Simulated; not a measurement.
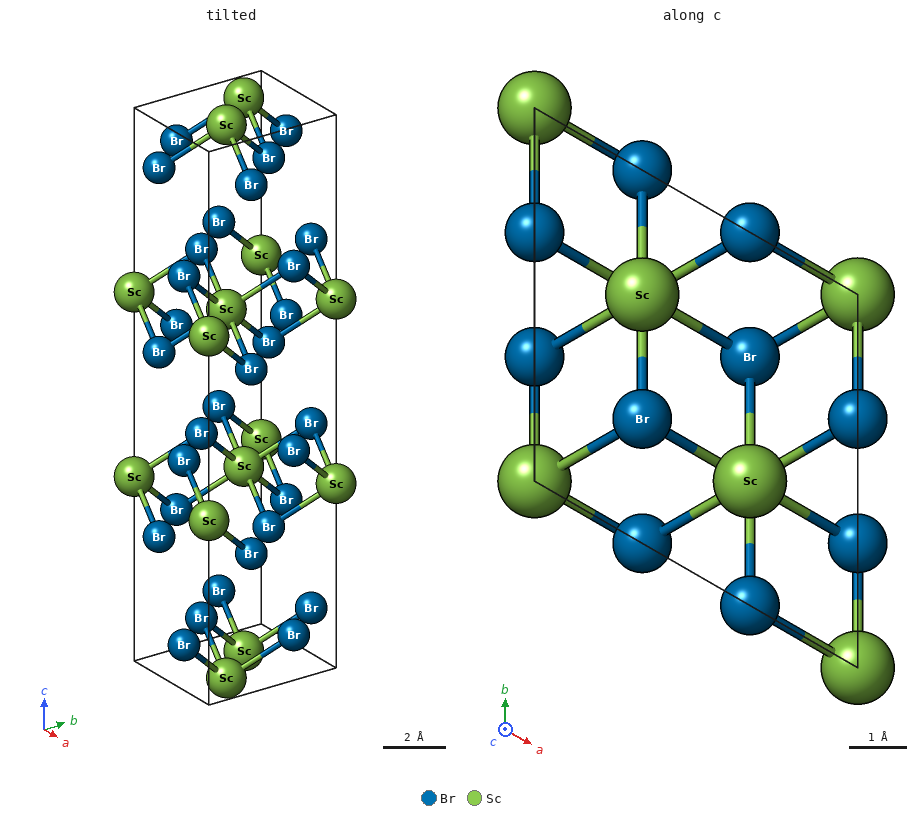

An orthographic ball-and-stick view of the structure, slightly off an axis and along the c axis. The lines enclose the conventional unit cell; boundary atoms appear with their images. Cell: a = 6.63 Å, b = 6.63 Å, c = 18.46 Å, α = 90.00°, β = 90.00°, γ = 120.00°.

Note that this is a generated cell, made by putting these elements into a known structure type (the compound may or may not exist in this form), and that it hasn't been relaxed. A calculation with the program used it as input.

Question: What structure is drawn here?

Answer: Its composition is ScBr3. It belongs to space group R-3 (No. 148) and has a rhombohedral (trigonal R) lattice. There are 24 atoms in the cell: 6 Sc, 18 Br. Each Br atom is coordinated by two Sc in a bent arrangement at about 2.7 Å. The Sc atoms are each bonded to six Br in an octahedral arrangement at about 2.7 Å. The contacts within bonding distance build ScBr3 layers parallel to (001).

All computed values are from DFT, PAW plane waves, PBE0. Settings: wavefunction cutoff 420 eV, k-points about 0.57 Å⁻¹ apart, Gaussian smearing of 0.074 eV, no spin polarisation.

Question: Is it a metal or an insulator at this level of theory?

Answer: An insulator at this level, with a gap of 4.58 eV on the k-mesh.

Question: List the Bader charges.

Answer: Sc +1.98 e; Br -0.66 e.

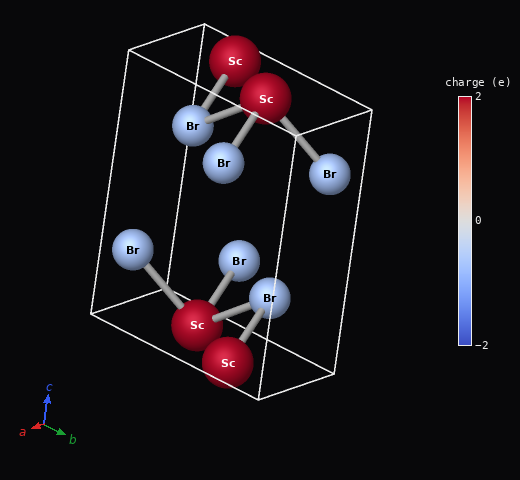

The atoms coloured by those charges. The run's cell of 8 atoms is drawn, so axes and origin can differ from the first picture.

Question: Is this an equilibrium geometry for the method given?

Answer: No. The largest force is 0.50 eV/Å, on Br. The pressure is -0.3 GPa, so the cell would contract.

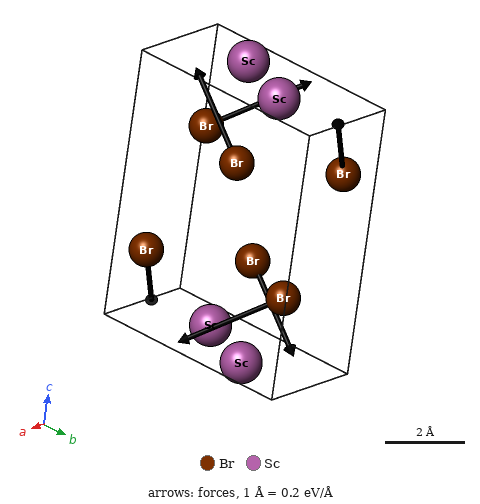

The forces as arrows. The run's cell of 8 atoms is drawn, so axes and origin can differ from the first picture.

Time and hardware: the run behind this (8 atoms in its input) took 47 s on 2 threads of Intel Xeon Platinum 8488C (Sapphire Rapids), with a peak memory of 1.4 GiB. The command was `dft run input.yaml --threads 2 --pin off --max-ram 5120MiB --backend cpu --events-out ev --progress --plain --runs-dir out`. The host was shared, so the time is rough. The program was a development build.
